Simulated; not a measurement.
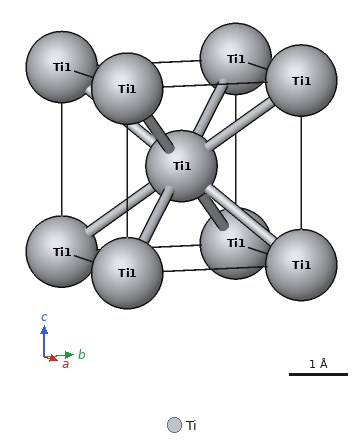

Figure 1. The input geometry of the first run (ball-and-stick view of the cell 2 times as large as that of the calculation, set on its symmetry axes, seen slightly off an axis; atoms are numbered from 1 in the order of the input). Near neighbours in the crystal (not all of them lie inside the picture): Ti has 8 Ti at 2.82 Å.

**Two runs on Ti**

System: Ti (Im-3m, 1 atom in the cell).
Method of the first run: DFT HSE06, scalar-relativistic, plane waves, PAW, no spin polarisation.

The structure was built on a prototype by a generator; it need not be a known phase. Text and figures count atoms from 1; the logs count them from 0 in places.

Input file, the first run:
```yaml
crystal:
  lattice:
    - [-1.6269154342, 1.6269154342, 1.6269154342]
    - [1.6269154342, -1.6269154342, 1.6269154342]
    - [1.6269154342, 1.6269154342, -1.6269154342]
  atoms:
    - { symbol: Ti, position: [0.0, 0.0, 0.0] }
basis:
  ecutwfc: 420
  ecutrho_ratio: 4
kpoints:
  mp_grid: { grid: [10, 10, 10] }
hamiltonian:
  xc: hse06
scf:
  occupations: { method: gaussian, width: 0.05 }
output:
  forces: true
  stress: true
  eigenvalues: true
```

Hardware: 4 threads of an Arm (aarch64) CPU, shared host.

Output, shortened to warnings, some set-up lines, iterations and results (the first run):
```
Warning: output.stress: scf.convergence.dr2_threshold = 1e-7 eV (the SCF's general default) is looser than the 1e-10 eV advised for a printed stress (1e-10 eV for each atom of the cell: 1). What an SCF threshold leaves in a stress goes as its square root, and in the free energy as the threshold itself, and one threshold admits the most on a small cell: of the crystals measured, under no hybrid …
Warning: output.stress: scf.exx.energy_threshold = 1e-6 eV is looser than the 1e-8 eV advised for a stress under a hybrid functional (1e-8 eV for each atom of the cell: 1). Every SCF of the exchange loop can meet its threshold on dr2 while the loop round them stops early: no threshold on dr2 bounds what that leaves in the stress. Set scf.exx.energy_threshold to 1e-8 eV or tighter. The threshold …
Basis set: ecut = 420 eV, 321 PW (Γ), exchange–correlation on 40×40×40 points (8 copies of the dense FFT grid, shifted against one another)
Symmetry: 48 space group operations
k-points: 47 of 1000
Initial density: superposition of atomic densities (neutral atoms: chi_scale 0, normalization atom), corrected by the library's trained network
[...]
SCF iter   1: F=—  HF=-2499.560368 eV  |F-HF|=—  |Δ(HF+E_count)|=         —  Δρ=1.98e-3  dr2=4.17e-4  ethr=1.77e-3  ⟨swp⟩=4.8  Hψ=1735  notcnv=0
SCF iter   2: F=—  HF=-2499.560521 eV  |F-HF|=—  |Δ(HF+E_count)|=   1.53e-4  Δρ=9.93e-4  dr2=4.52e-5  ethr=3.47e-6  ⟨swp⟩=3.4  Hψ=1072  notcnv=0
SCF iter   3: F=—  HF=-2499.560541 eV  |F-HF|=—  |Δ(HF+E_count)|=   2.00e-5  Δρ=3.96e-4  dr2=1.03e-5  ethr=3.77e-7  ⟨swp⟩=3.2  Hψ=966  notcnv=0
SCF iter   4: F=—  HF=-2499.560549 eV  |F-HF|=—  |Δ(HF+E_count)|=   7.54e-6  Δρ=4.03e-5  dr2=5.27e-8  ethr=5.03e-10  ⟨swp⟩=4.1  Hψ=1802  notcnv=0
SCF iter   5: F=—  HF=-2499.560549 eV  |F-HF|=—  |Δ(HF+E_count)|=   1.13e-7  Δρ=8.60e-6  dr2=1.19e-8  ethr=4.39e-10  ⟨swp⟩=3.8  Hψ=1078  notcnv=0
[... 11 lines ...]
SCF iter   1: F=—  HF=-2498.750310 eV  |F-HF|=—  |Δ(HF+E_count)|=         —  Δρ=1.35e-4  dr2=1.59e-6  ethr=3.08e-6  ⟨swp⟩=2.7  Hψ=987  notcnv=0
SCF iter   2: F=—  HF=-2498.750313 eV  |F-HF|=—  |Δ(HF+E_count)|=   2.18e-6  Δρ=6.60e-5  dr2=3.28e-7  ethr=1.10e-8  ⟨swp⟩=3.8  Hψ=1067  notcnv=0
SCF iter   3: F=—  HF=-2498.750313 eV  |F-HF|=—  |Δ(HF+E_count)|=   1.25e-7  Δρ=2.63e-5  dr2=1.03e-7  ethr=2.52e-9  ⟨swp⟩=3.7  Hψ=1113  notcnv=0
SCF iter   4: F=-2498.750313 eV  HF=-2498.750313 eV  |F-HF|=8.08e-10  |Δ(HF+E_count)|=   5.12e-8  Δρ=6.01e-6  dr2=2.57e-9  ethr=8.36e-10  ⟨swp⟩=3.0  Hψ=879  notcnv=0
SCF 3 converged in 4 iterations: F = -2498.750313 eV  dr2 = 2.57e-9
  Residual-converged pass: ⟨swp⟩=3.0  Hψ=972  notcnv=0  max |occ|·‖R‖ = 2.4e-6 eV (tolerance 2.4e-6 eV)  dr2=2.42e-9  dr2_onsite=9.42e-10  max |Δocc| = 4.8e-10
hybrid outer 2: dexx = +2.174e-6 eV, tail = 3.87e-8 eV, Δε = 5.79e-3 eV (about 1.60e-4 eV left of the loop's levels)
hybrid SCF converged: 2 outer / 12 inner (+6 warm-up), last move |dexx| = 2.17e-6 eV, tail = 3.87e-8 eV
Stability not checked: this state was not tested for a lower state beside it, because the functional holds exact exchange (a hybrid, or Hartree-Fock), whose exchange loop this test does not read (fock_operator; see scf.lower_state_search)
Free energy (F): -2498.750313 eV
Frozen-core exchange: fock
Harris-Foulkes:  -2498.750313 eV  (|F-HF|=8.08e-10)
Internal energy: -2498.746693 eV  (E = F + TS)
E sigma→0 (E₀):  -2498.748503 eV
Entropy (-TS):   -0.003620 eV (-3.620 meV/atom)
Fermi energy:    13.284404 eV
--- Per-component energies (eV) ---
  E_band       = -186.038626
  E_kinetic    = 271.978508
  E_local      = -798.225653  (includes V_loc(G=0)·N_el)
  E_nonlocal   = 5.162854
  E_hartree    = 325.521770
  E_xc         = -78.913787
  E_vxc        = -97.752964  (∫ρ·V_xc dr)
  E_exx        = -39.013621  (= α·E_x^exact, valence–valence)
  E_paw        = -1025.508890  (= ΣΔE_a)
  E_vpaw       = -140.216479  (= ΣTr[D̂ρ^β])
  E_aug_tail   = 0.000117  (compensation charges beyond the density's cutoff)
  E_ewald      = -1159.576050
  E_core_change = -0.171938  (= ΣΔE_core)
  E_smearing   = -0.003620  (= −TS)
  E_closure    = -0.000003  (closes the sum)
  Σ components = -2498.750313   (vs F -2498.750313, Δ=4.55e-13)
--- Forces (eV/Å), atoms counted from 1 ---
  atom   1  Ti    -0.00000000    -0.00000000     0.00000000
  max |Σ_I F_I| component: 8.22e-32 eV/Å
--- Stress (GPa, compression-positive) ---
       -0.528464      -0.000000       0.000000
       -0.000000      -0.528464       0.000000
       -0.000000      -0.000000      -0.528464
  P = ⅓ Tr σ = -0.5285 GPa (-5.285 kbar)
```

For the second run the input was changed thus:
```diff
-  mp_grid: { grid: [10, 10, 10] }
+  mp_grid: { grid: [8, 8, 8] }
-  xc: hse06
+  xc: pbe
```

How does the second run compare with the first run?

The total energies belong to different methods, so their difference says nothing on which is more stable or more accurate. The pressure goes from −0.53 to −0.01 GPa. The functional changes from HSE06 to PBE. The SCF takes 6 iterations against 18. The irreducible k-points go from 47 to 29.

Output, shortened to warnings, some set-up lines, iterations and results (the second run):
```
Basis set: ecut = 420 eV, 321 PW (Γ), exchange–correlation on 40×40×40 points (8 copies of the dense FFT grid, shifted against one another)
Symmetry: 48 space group operations
k-points: 29 of 512
Initial density: superposition of atomic densities (neutral atoms: chi_scale 0, normalization atom), corrected by the library's trained network
[...]
SCF iter   1: F=—  HF=-2499.559708 eV  |F-HF|=—  |Δ(HF+E_count)|=         —  Δρ=2.36e-3  dr2=9.03e-4  ethr=1.77e-3  ⟨swp⟩=4.3  Hψ=1518  notcnv=0
SCF iter   2: F=—  HF=-2499.559408 eV  |F-HF|=—  |Δ(HF+E_count)|=   3.00e-4  Δρ=1.14e-3  dr2=9.55e-5  ethr=7.52e-6  ⟨swp⟩=2.2  Hψ=667  notcnv=0  defer=2
SCF iter   3: F=—  HF=-2499.559402 eV  |F-HF|=—  |Δ(HF+E_count)|=   5.95e-6  Δρ=4.81e-4  dr2=1.54e-5  ethr=7.96e-7  ⟨swp⟩=2.1  Hψ=416  notcnv=0  defer=2
SCF iter   4: F=—  HF=-2499.559415 eV  |F-HF|=—  |Δ(HF+E_count)|=   1.26e-5  Δρ=1.17e-4  dr2=9.43e-7  ethr=1.28e-7  ⟨swp⟩=1.6  Hψ=323  notcnv=0  defer=2
SCF iter   5: F=-2499.559416 eV  HF=-2499.559415 eV  |F-HF|=1.17e-8  |Δ(HF+E_count)|=   9.21e-7  Δρ=1.16e-5  dr2=6.14e-9  ethr=7.86e-9  ⟨swp⟩=2.0  Hψ=338  notcnv=0  defer=2
SCF iter   6: F=-2499.559416 eV  HF=-2499.559416 eV  |F-HF|=5.09e-11  |Δ(HF+E_count)|=   1.23e-8  Δρ=8.19e-7  dr2=3.65e-11  ethr=5.11e-11  ⟨swp⟩=2.4  Hψ=937  notcnv=0
SCF 1 converged in 6 iterations: F = -2499.559416 eV  dr2 = 3.65e-11
SCF converged after 6 iterations
Free energy (F): -2499.559416 eV
Harris-Foulkes:  -2499.559416 eV  (|F-HF|=5.09e-11)
Internal energy: -2499.556248 eV  (E = F + TS)
E sigma→0 (E₀):  -2499.557832 eV
Entropy (-TS):   -0.003167 eV (-3.167 meV/atom)
Fermi energy:    13.244354 eV
--- Per-component energies (eV) ---
  E_band       = -154.965551
  E_kinetic    = 272.881017
  E_local      = -808.947390  (includes V_loc(G=0)·N_el)
  E_nonlocal   = 8.441843
  E_hartree    = 332.949505
  E_xc         = -97.485788
  E_vxc        = -121.967244  (∫ρ·V_xc dr)
  E_paw        = -1047.819505  (= ΣΔE_a)
  E_vpaw       = -171.273053  (= ΣTr[D̂ρ^β])
  E_aug_tail   = 0.000119  (compensation charges beyond the density's cutoff)
  E_ewald      = -1159.576050
  E_smearing   = -0.003167  (= −TS)
  E_closure    = 0.000000  (closes the sum)
  Σ components = -2499.559416   (vs F -2499.559416, Δ=0.00e0)
--- Forces (eV/Å), atoms counted from 1 ---
  atom   1  Ti    -0.00000000     0.00000000    -0.00000000
  max |Σ_I F_I| component: 6.27e-32 eV/Å
--- Stress (GPa, compression-positive) ---
       -0.009489       0.000000       0.000000
        0.000000      -0.009489       0.000000
       -0.000000       0.000000      -0.009489
  P = ⅓ Tr σ = -0.0095 GPa (-0.095 kbar)
```

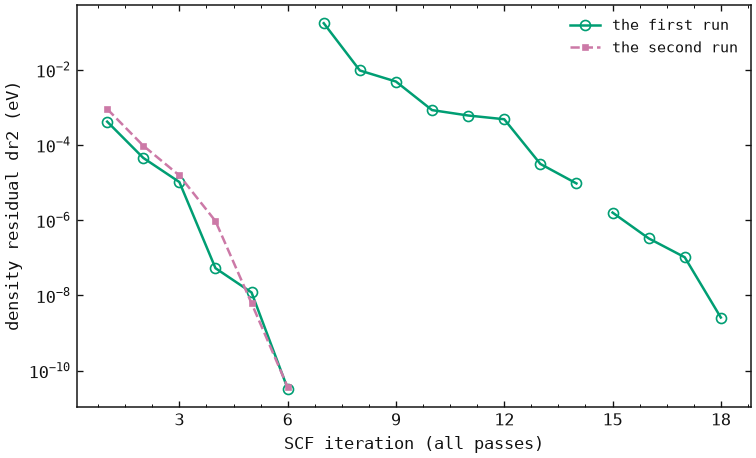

Figure 2. Convergence of the two runs: density residual dr2 against the SCF iteration. A break in a curve parts two SCF passes. The first run takes 18 iterations in all, and the second run takes 6.

The two runs side by side:

| quantity | the first run | the second run |
| --- | --- | --- |
| outcome | converged | converged |
| free energy per atom (eV) | −2498.7503 | −2499.5594 |
| energy per atom, smearing taken to zero (eV) | −2498.7485 | −2499.5578 |
| pressure (GPa) | −0.53 | −0.01 |
| largest force (eV/Å) | 0.000 | 0.000 |
| SCF iterations | 18 | 6 |
| irreducible k-points | 47 | 29 |
| plane waves at Γ | 321 | 321 |

For the first run: Warnings: the exchange loop's threshold is looser than advised for the stress; the SCF threshold is looser than advised for the printed stress.

Wall-clock times: PBE single point, 0.21 s; HSE06 single point, 12 s. They ran on 4 threads (processor not recorded). Each time covers all that its run computed. The program was a development build.
